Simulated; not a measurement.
## Run report: Cu, geometry relaxation

Cu (1 atom in the cell), computed with DFT, PBE, PAW with the program's default frozen-core files, scalar-relativistic, no spin polarisation.

The structure was built on a prototype by a generator; it need not be a known phase. Its volume is 0.60 times that of the source entry. It belongs to a series of runs on one base structure; here: bcc relaxed under pressure, PAW files. Figures and captions count atoms from 1; the log counts them from 0 in places.

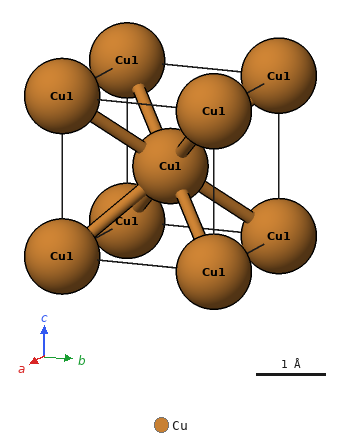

The structure as given in the input (ball-and-stick view of the cell 2 times as large as that of the calculation, set on its symmetry axes, seen slightly off an axis; atoms are numbered from 1 in the order of the input).

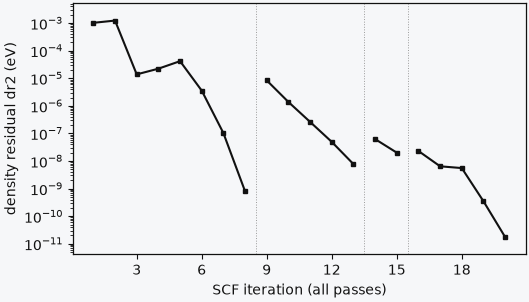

Convergence of the self-consistent field: density residual dr2 against the SCF iteration. The dotted lines part the SCF passes of the relaxation: geometry steps, rejected trials and re-solves on a re-selected basis. The passes take 8, 5, 2 and 5 iterations.

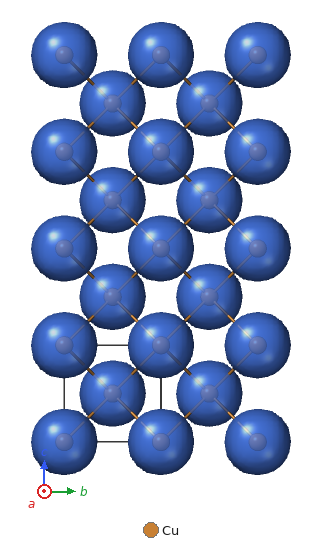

Isosurface of the valence charge density (pseudo) at 1 e/Å³ (blue), seen along the a axis. Sticks mark near contacts. The outline is the cell set on symmetry axes. At this value the density breaks into separate islands; it holds about 85 % of the electrons treated as valence (semicore included). It is pinched off along the Cu–Cu (2.10 Å) contacts. On the grid the lowest density along these lines, outside the cores, is 0.64 e/Å³ (Cu–Cu, 2.10 Å). The fields are those of the smooth PAW valence density.

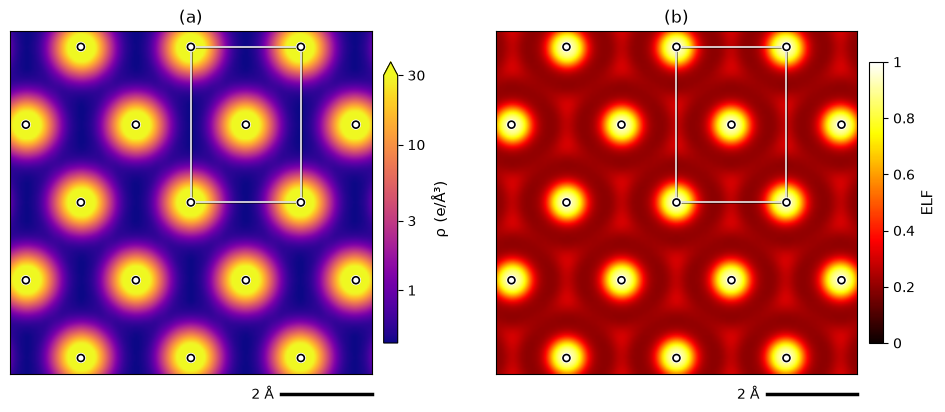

(a) valence pseudo-density; (b) electron localisation function on the (110) plane of the conventional cell. Circles mark the nuclei in the plane (Cu). Cu–Cu (2.10 Å): ρ at the midpoint is about 0.63 e/Å³; the ELF is about 0.20 at the midpoint; no shared electron pair. Away from the nuclei the density in this plane falls to 0.43 e/Å³ at its lowest. The strong features right at Cu lie inside the PAW spheres (semicore, d or f shells) and say nothing about bonding.

These pictures come from the run below.

### Input
```yaml
crystal:
  lattice:
    - [-1.2127205819, 1.2127205819, 1.2127205819]
    - [1.2127205819, -1.2127205819, 1.2127205819]
    - [1.2127205819, 1.2127205819, -1.2127205819]
  atoms:
    - { symbol: Cu, position: [0.0, 0.0, 0.0] }
kpoints:
  mp_grid: { grid: [22, 22, 22] }
scf:
  occupations: { method: fermi_dirac, width: 0.1 }
hamiltonian:
  xc: pbe
  pseudopotentials: { kind: paw }
output:
  forces: true
  stress: true
  eigenvalues: true
  write_density: true
  write_potential: true
  elf: true
  volumetric_format: npy
relax:
  f_tol: 0.005
  max_steps: 40
  cell: { p_target: 260.0, stress_tol: 0.13 }
```

Launched with:
```bash
dft run input.yaml --threads 1 --pin off --max-ram 3584MiB --backend cpu --events-out ev --progress --plain --runs-dir out
```

### What the program printed
```
Engine: dft, x86_64-unknown-linux-gnu
Pseudopotentials: kind: paw
Pseudopotential: Cu, paw, valence charge 19, recommended cutoff 420 eV (normal), Cu.paw
Functional definition: PBE
  parameter kappa = 0.804
  parameter beta = 0.06672455060314922
  exchange = pbe_x(kappa = kappa, mu = beta*pi^2/3)
  correlation = pbe_c(beta = beta)
Crystal: 1 atoms, lattice volume = 7.134 Å³
Basis set: ecut = 420 eV, 141 PW (Γ), exchange–correlation on 30×30×30 points (8 copies of the dense FFT grid, shifted against one another)
Bands: 14, of which v1, the nominal top of the filled ones, is band 10 counted from 1 (9 counted from 0)
Symmetry: 48 space group operations
Space group: Im-3m (ITA 229), of the structure as read, at distance tolerance 1.9e-5 Å
k-points: 328 of 10648
Non-local potential: Cu, projectors of the file, l = 0: 3, l = 1: 2, l = 2: 3, l = 3: 1
PAW form: soft (Blöchl's): semilocal exchange-correlation on the pseudo side does not see the compensation charge
PAW one-centre angular grid: Cu, 590 points (default); XC on 64 Gauss nodes
Initial density: superposition of atomic densities (neutral atoms: chi_scale 0, normalization atom), corrected by the library's trained network
Initial wavefunctions: pseudopotential atomic-orbital guess
Functional: x = pbe(κ = 0.804, μ = 0.2195149727645171), c = pbe(β = 0.06672455060314922)
SCF iter   1: F=—  HF=-6622.741239 eV  |F-HF|=—  |Δ(HF+E_count)|=         —  Δρ=5.42e-3  dr2=1.02e-3  ethr=1.77e-3  ⟨swp⟩=5.1  Hψ=24452  notcnv=0
preconditioner: auto → none  [metal: Δε(μ)=0.017 eV  Ē_g=24.436 eV  σ=0.100 eV  W_gap=0.04  n_scr=0 (ndim 8)  ℏωp=46.1 eV  f_vac=0.000  D(μ)=0.20/eV (n_scr^D=0)]
SCF iter   2: F=—  HF=-6622.741750 eV  |F-HF|=—  |Δ(HF+E_count)|=   5.11e-4  Δρ=6.24e-3  dr2=1.23e-3  ethr=5.38e-6  ⟨swp⟩=2.2  Hψ=10257  notcnv=0
SCF iter   3: F=—  HF=-6622.741355 eV  |F-HF|=—  |Δ(HF+E_count)|=   3.95e-4  Δρ=1.03e-3  dr2=1.38e-5  ethr=5.38e-6  ⟨swp⟩=2.1  Hψ=6325  notcnv=0  defer=3
SCF iter   4: F=—  HF=-6622.741508 eV  |F-HF|=—  |Δ(HF+E_count)|=   1.53e-4  Δρ=7.92e-4  dr2=2.22e-5  ethr=7.26e-8  ⟨swp⟩=2.0  Hψ=7372  notcnv=0  defer=3
SCF iter   5: F=—  HF=-6622.741514 eV  |F-HF|=—  |Δ(HF+E_count)|=   5.92e-6  Δρ=1.08e-3  dr2=4.16e-5  ethr=7.26e-8  ⟨swp⟩=2.0  Hψ=7629  notcnv=0  defer=3
SCF iter   6: F=—  HF=-6622.741504 eV  |F-HF|=—  |Δ(HF+E_count)|=   9.86e-6  Δρ=3.16e-4  dr2=3.56e-6  ethr=7.26e-8  ⟨swp⟩=2.1  Hψ=6136  notcnv=0  defer=3
SCF iter   7: F=—  HF=-6622.741503 eV  |F-HF|=—  |Δ(HF+E_count)|=   9.20e-7  Δρ=5.36e-5  dr2=1.03e-7  ethr=1.87e-8  ⟨swp⟩=2.4  Hψ=6219  notcnv=0  defer=3
SCF iter   8: F=-6622.741503 eV  HF=-6622.741503 eV  |F-HF|=6.32e-10  |Δ(HF+E_count)|=   2.53e-8  Δρ=4.68e-6  dr2=7.99e-10  ethr=5.26e-10  ⟨swp⟩=8.3  Hψ=28585  notcnv=0
SCF 1 converged in 8 iterations: F = -6622.741503 eV  dr2 = 7.99e-10
  greatest PAW one-centre occupation: 1.000 electrons in one spin orbital (limit 2), on the Cu atom at site 0 (counted from 0), in its partial waves of l = 0
relax step   1: F+E_penalty+E_count = -6622.74150303 eV  Δ(F+E_penalty+E_count) = +0.000e0 eV  max|allowed force component| = 0.000e0 eV/Å  Δτ_max = 0.0000 Å  P = +262.837 GPa  Ω = 7.134 Å³  (8 SCF iters, dr2 threshold 1.00e-7 eV, accepted)
Crystal: 1 atoms, lattice volume = 7.150 Å³
Initial density: handed on by an earlier stage of this run
Initial wavefunctions: those handed on with the density
iter 1 solved again at ethr=4.34e-8 eV; its pass at ethr=3.10e-3 eV (dr2=8.25e-6 eV) is discarded
SCF iter   1: F=—  HF=-6622.767835 eV  |F-HF|=—  |Δ(HF+E_count)|=         —  Δρ=4.20e-4  dr2=8.35e-6  ethr=4.34e-8  ⟨swp⟩=2.1  Hψ=29131  notcnv=0
preconditioner: auto → none  [metal: Δε(μ)=0.027 eV  Ē_g=24.388 eV  σ=0.100 eV  W_gap=0.07  n_scr=0 (ndim 8)  ℏωp=46.1 eV  f_vac=0.000  D(μ)=0.20/eV (n_scr^D=0)]
SCF iter   2: F=—  HF=-6622.767833 eV  |F-HF|=—  |Δ(HF+E_count)|=   1.84e-6  Δρ=2.61e-4  dr2=1.38e-6  ethr=4.34e-8  ⟨swp⟩=2.3  Hψ=6427  notcnv=0
SCF iter   3: F=—  HF=-6622.767833 eV  |F-HF|=—  |Δ(HF+E_count)|=   3.36e-7  Δρ=8.12e-5  dr2=2.62e-7  ethr=7.29e-9  ⟨swp⟩=2.7  Hψ=7517  notcnv=0
SCF iter   4: F=—  HF=-6622.767833 eV  |F-HF|=—  |Δ(HF+E_count)|=   2.79e-7  Δρ=5.22e-5  dr2=4.94e-8  ethr=5.26e-10  ⟨swp⟩=9.0  Hψ=33514  notcnv=0
SCF iter   5: F=-6622.767833 eV  HF=-6622.767833 eV  |F-HF|=1.69e-8  |Δ(HF+E_count)|=   1.08e-7  Δρ=2.08e-5  dr2=7.75e-9  ethr=2.60e-10  ⟨swp⟩=6.9  Hψ=23606  notcnv=0
SCF 2 converged in 5 iterations: F = -6622.767833 eV  dr2 = 7.75e-9
relax step   2: F+E_penalty+E_count = -6622.76783297 eV  Δ(F+E_penalty+E_count) = -2.633e-2 eV  max|allowed force component| = 0.000e0 eV/Å  Δτ_max = 0.0000 Å  P = +260.257 GPa  Ω = 7.150 Å³  energy of the carried Pulay correction = -3.318e-5 eV  (5 SCF iters, dr2 threshold 1.00e-7 eV, accepted)
Crystal: 1 atoms, lattice volume = 7.152 Å³
iter 1 solved again at ethr=3.26e-10 eV; its pass at ethr=3.10e-3 eV (dr2=6.19e-8 eV) is discarded
SCF iter   1: F=—  HF=-6622.770446 eV  |F-HF|=—  |Δ(HF+E_count)|=         —  Δρ=3.89e-5  dr2=6.24e-8  ethr=3.26e-10  ⟨swp⟩=2.1  Hψ=29334  notcnv=0
preconditioner: auto → none  [metal: Δε(μ)=0.028 eV  Ē_g=24.382 eV  σ=0.100 eV  W_gap=0.07  n_scr=0 (ndim 8)  ℏωp=46.1 eV  f_vac=0.000  D(μ)=0.20/eV (n_scr^D=0)]
SCF iter   2: F=-6622.770446 eV  HF=-6622.770446 eV  |F-HF|=8.25e-9  |Δ(HF+E_count)|=   6.35e-7  Δρ=3.29e-5  dr2=2.01e-8  ethr=3.26e-10  ⟨swp⟩=7.6  Hψ=27206  notcnv=0
SCF 3 converged in 2 iterations: F = -6622.770446 eV  dr2 = 2.01e-8
relax step   3: F+E_penalty+E_count = -6622.77044572 eV  Δ(F+E_penalty+E_count) = -2.613e-3 eV  max|allowed force component| = 0.000e0 eV/Å  Δτ_max = 0.0000 Å  P = +260.002 GPa  Ω = 7.152 Å³  energy of the carried Pulay correction = -3.649e-5 eV  (2 SCF iters, dr2 threshold 1.00e-7 eV, accepted)
Initial wavefunctions: pseudopotential atomic-orbital guess (no wavefunctions were taken with the density)
iter 1 solved again at ethr=1.48e-7 eV; its pass at ethr=3.10e-3 eV (dr2=2.82e-5 eV) is discarded
SCF iter   1: F=—  HF=-6622.770478 eV  |F-HF|=—  |Δ(HF+E_count)|=         —  Δρ=3.79e-5  dr2=2.31e-8  ethr=1.48e-7  ⟨swp⟩=2.8  Hψ=36092  notcnv=0
preconditioner: auto → none  [metal: Δε(μ)=0.028 eV  Ē_g=24.381 eV  σ=0.100 eV  W_gap=0.07  n_scr=0 (ndim 8)  ℏωp=46.1 eV  f_vac=0.000  D(μ)=0.20/eV (n_scr^D=0)]
SCF iter   2: F=—  HF=-6622.770476 eV  |F-HF|=—  |Δ(HF+E_count)|=   2.40e-6  Δρ=1.27e-5  dr2=6.43e-9  ethr=1.21e-10  ⟨swp⟩=2.5  Hψ=8325  notcnv=0
SCF iter   3: F=—  HF=-6622.770476 eV  |F-HF|=—  |Δ(HF+E_count)|=   2.29e-9  Δρ=1.60e-5  dr2=5.55e-9  ethr=3.39e-11  ⟨swp⟩=2.0  Hψ=7432  notcnv=0
SCF iter   4: F=—  HF=-6622.770476 eV  |F-HF|=—  |Δ(HF+E_count)|=   3.49e-9  Δρ=4.14e-6  dr2=3.49e-10  ethr=2.92e-11  ⟨swp⟩=2.0  Hψ=6224  notcnv=0
SCF iter   5: F=-6622.770476 eV  HF=-6622.770476 eV  |F-HF|=8.19e-12  |Δ(HF+E_count)|=  9.64e-11  Δρ=9.28e-7  dr2=1.76e-11  ethr=1.00e-12  ⟨swp⟩=4.9  Hψ=22952  notcnv=0
SCF 4 converged in 5 iterations: F = -6622.770476 eV  dr2 = 1.76e-11
relax step   4: F+E_penalty+E_count = -6622.77047599 eV  Δ(F+E_penalty+E_count) = -3.027e-5 eV  max|allowed force component| = 0.000e0 eV/Å  Δτ_max = 0.0000 Å  P = +260.003 GPa  Ω = 7.152 Å³  stress off target by 3.48e-3 GPa  SCF on the basis re-selected at this cell (its energy is not comparable with the rows above)  (5 SCF iters)
basis re-selected at this cell: Δ(F+E_penalty+E_count) = -3.027e-5 eV, ΔP = +0.002 GPa vs the last step (what re-selecting the basis moved, of the pressure what is left beyond the Pulay correction that the steps carried, after the strain that the cell walked since its last selection, with what the two solves' SCF thresholds leave and, on support functions, any second-order correction that the steps lacked; it is no measure of the basis error at this ecutwfc). This SCF's stress stands 3.48e-3 GPa from its target on what of the cell is left free (relax.cell.stress_tol is 1.30e-1 GPa) and its largest allowed force component is 0.00e0 eV/Å (relax.f_tol is 5.00e-3 eV/Å): within both
SCF converged after 5 iterations
Free energy (F): -6622.770476 eV
Harris-Foulkes:  -6622.770476 eV  (|F-HF|=8.19e-12)
Internal energy: -6622.763666 eV  (E = F + TS)
E sigma→0 (E₀):  -6622.767071 eV
Entropy (-TS):   -0.006810 eV (-6.810 meV/atom)
Fermi energy:    31.134408 eV
--- Per-component energies (eV) ---
  E_band       = -127.775604
  E_kinetic    = 310.324061
  E_local      = -3086.478966  (includes V_loc(G=0)·N_el)
  E_nonlocal   = 392.933786
  E_hartree    = 1413.336184
  E_xc         = -94.738827
  E_vxc        = -122.631078  (∫ρ·V_xc dr)
  E_paw        = -1661.518782  (= ΣΔE_a)
  E_vpaw       = -448.596495  (= ΣTr[D̂ρ^β])
  E_aug_tail   = 0.000413  (compensation charges beyond the density's cutoff)
  E_ewald      = -3896.621536
  E_smearing   = -0.006810  (= −TS)
  E_closure    = -0.000000  (closes the sum)
  Σ components = -6622.770476   (vs F -6622.770476, Δ=0.00e0)
--- Forces (eV/Å), atoms counted from 1 ---
  atom   1  Cu    -0.00000000     0.00000000     0.00000000
  max |Σ_I F_I| component: 2.96e-31 eV/Å
--- Stress (GPa, compression-positive) ---
      260.003477      -0.000000       0.000000
       -0.000000     260.003477       0.000000
       -0.000000      -0.000000     260.003477
  P = ⅓ Tr σ = 260.0035 GPa (2600.035 kbar)
--- Band table (eV; the first three rows and the last of 328) ---
  k-point 0: bands = ["-83.4708", "-40.4574", "-40.4574", "-40.4574", "16.8954", "25.5087", "25.5087", "25.5087", "27.6191", "27.6191", "60.6623", "60.6623", "60.6623", "67.9554"]
  k-point 1: bands = ["-83.4678", "-40.4717", "-40.4620", "-40.4575", "17.0119", "25.4746", "25.5058", "25.5733", "27.5828", "27.6220", "59.9700", "60.5276", "60.6113", "67.5220"]
  k-point 2: bands = ["-83.4590", "-40.5131", "-40.4754", "-40.4575", "17.3565", "25.3759", "25.4911", "25.7641", "27.4886", "27.6311", "58.2543", "60.0557", "60.4738", "66.9379"]
  k-point 327: bands = ["-83.2167", "-40.9430", "-40.9430", "-40.9430", "22.0576", "22.0576", "28.8882", "28.8882", "28.8882", "41.7416", "41.7416", "41.7416", "49.0866", "49.0866"]
--- Relaxed structure (3 steps of the walk, 3 accepted, 1 SCFs on fresh bases) ---
  F+E_penalty+E_count = -6622.77047599 eV   max|allowed force component| = 0.000e0 eV/Å   (the final SCF, on the basis selected at the relaxed cell)
  cell:  # Å, volume = 7.1519 Å³
    - [-1.213726123454649, 1.213726123454649, 1.213726123454649]
    - [1.213726123454649, -1.213726123454649, 1.213726123454649]
    - [1.213726123454649, 1.213726123454649, -1.213726123454649]
  atoms:
    - { symbol: Cu, position: [0.0, 0.0, 0.0] }
```

### File rho_z.tsv
```
# z_ang	rho[e/angstrom^3]
# format = dft-planar-average/11
# lattice	-1.213726123	1.213726123	1.213726123
# lattice	1.213726123	-1.213726123	1.213726123
# lattice	1.213726123	1.213726123	-1.213726123
# sites	1
# site	29	0.000000000	0.000000000	0.000000000
0.000000	6.421029e0
0.140149	5.774657e0
0.280298	4.270128e0
0.420447	2.729819e0
0.560596	1.636305e0
0.700745	1.014282e0
0.840894	7.071702e-1
0.981043	5.818699e-1
1.121192	5.818699e-1
1.261341	7.071702e-1
1.401490	1.014282e0
1.541639	1.636305e0
1.681788	2.729819e0
1.821937	4.270128e0
1.962086	5.774657e0
```

### Trajectory as extended XYZ (Å, eV, eV/Å), 4 frames, from step=1 to step=4
```
1
Lattice="-1.2127 1.2127 1.2127 1.2127 -1.2127 1.2127 1.2127 1.2127 -1.2127" Properties=species:S:1:pos:R:3:forces:R:3 step=1 energy=-6622.74150 pressure_GPa=262.84
Cu    0.0000    0.0000    0.0000    0.0000   0.0000   0.0000
1
Lattice="-1.2136 1.2136 1.2136 1.2136 -1.2136 1.2136 1.2136 1.2136 -1.2136" Properties=species:S:1:pos:R:3:forces:R:3 step=2 energy=-6622.76783 pressure_GPa=260.26
Cu    0.0000    0.0000    0.0000    0.0000   0.0000   0.0000
1
Lattice="-1.2137 1.2137 1.2137 1.2137 -1.2137 1.2137 1.2137 1.2137 -1.2137" Properties=species:S:1:pos:R:3:forces:R:3 step=3 energy=-6622.77045 pressure_GPa=260.00
Cu    0.0000    0.0000    0.0000    0.0000   0.0000   0.0000
1
Lattice="-1.2137 1.2137 1.2137 1.2137 -1.2137 1.2137 1.2137 1.2137 -1.2137" Properties=species:S:1:pos:R:3:forces:R:3 step=4 energy=-6622.77048 pressure_GPa=260.00
Cu    0.0000    0.0000    0.0000    0.0000   0.0000   0.0000
```

### Key numbers

- outcome: converged
- space group (tolerance 0.01 Å): Im-3m (229)
- electrons treated: 19
- free energy: −6622.7705 eV
- Fermi energy: 31.134 eV
- pressure: 260.00 GPa
- final volume: 7.15 Å³
- largest force (length of the vector) at the end: under 0.001 eV/Å
- final cell: a = 2.102 Å, b = 2.102 Å, c = 2.102 Å, α = 109.47°, β = 109.47°, γ = 109.47°
- hardware: 1 thread of Intel Xeon (Granite Rapids), 64 GiB of memory available, shared host
- wall time: 6 s
- peak memory: 0.38 GiB

### Remarks

The cell was relaxed to the target pressure of the input; what is minimised is then the enthalpy E + pV.
